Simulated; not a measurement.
Given this structure, the geometry relaxed (final pressure about 1.3 GPa) with DFT, PAW plane waves, pbe; the starting structure was generated, so it need not be a known form of this composition, written in its standard cell:

```cif
data_structure
_symmetry_space_group_name_H-M 'Pnma'
_symmetry_Int_Tables_number 62
_cell_length_a 11.0061
_cell_length_b 4.0748
_cell_length_c 4.5940
_cell_angle_alpha 90.000
_cell_angle_beta 90.000
_cell_angle_gamma 90.000
_cell_volume 206.03
loop_
_atom_site_label
_atom_site_type_symbol
_atom_site_symmetry_multiplicity
_atom_site_Wyckoff_symbol
_atom_site_fract_x
_atom_site_fract_y
_atom_site_fract_z
_atom_site_occupancy
In1 In 4 c 0.09206 0.25000 0.16009 1
Se1 Se 4 c 0.84432 0.25000 0.47639 1
```

> Predict the [012] zone-axis pattern (80 kV, kinematic, B = 0.3 Å²).

The spots form a rectangular net whose two shortest vectors correspond to d = 11.01 Å and 1.86 Å, 90.0° apart. They are 1 0 0 (itself extinct) and 0 2 -1 (itself extinct). The pattern has symmetry 2mm. A glide plane extinguishes reflections such as 0 2 -1; a screw axis and a glide plane both extinguish reflections such as 1 0 0, 3 0 0, 5 0 0; reflections such as 5 -4 2, 5 4 -2 are allowed by the space group alone, but for these atoms absent or too weak to see.

Strongest reflections with d > 0.80 Å, one of each family (|F|² from tabulated Gaussian fits of the electron scattering factors, times a small damping for the curvature of the Ewald sphere):

```tsv
hkl	d (Å)	I (strongest = 100)
4 0 0	2.752	100
2 2 -1	1.764	14
4 2 -1	1.542	12
7 2 -1	1.201	11
3 2 -1	1.661	10
12 0 0	0.917	10
```

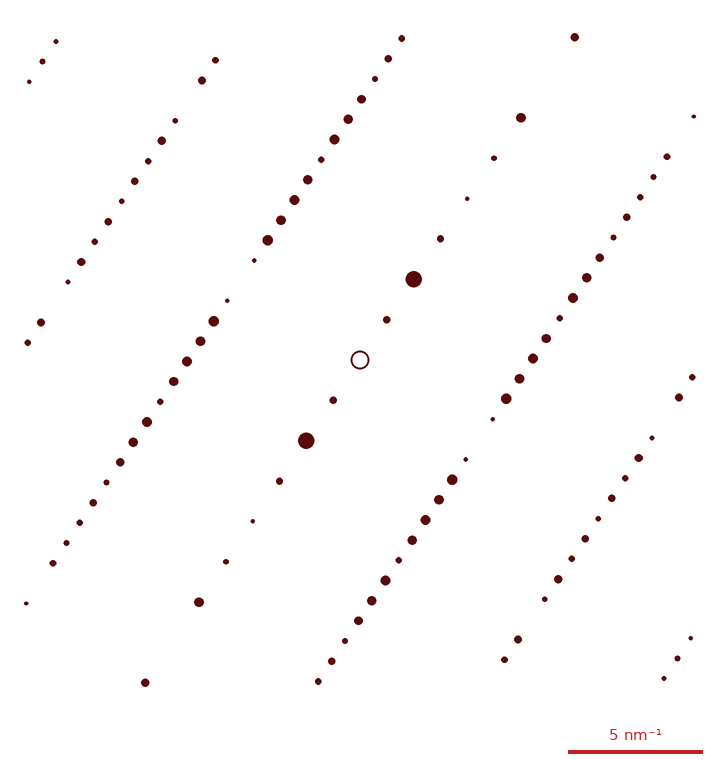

Calculated pattern, seen from the source side with [012] pointing towards the source.

Run time: the run behind this (8 atoms in its input) took 5.5 min of wall time on 2 threads of Arm Neoverse N1, with a peak memory of 0.72 GiB. Command: `dft run input.yaml --threads 2 --pin off --max-ram 2560MiB --backend cpu --events-out ev --progress --plain --runs-dir out`. The host was shared, so the time is rough. The program was a development build.
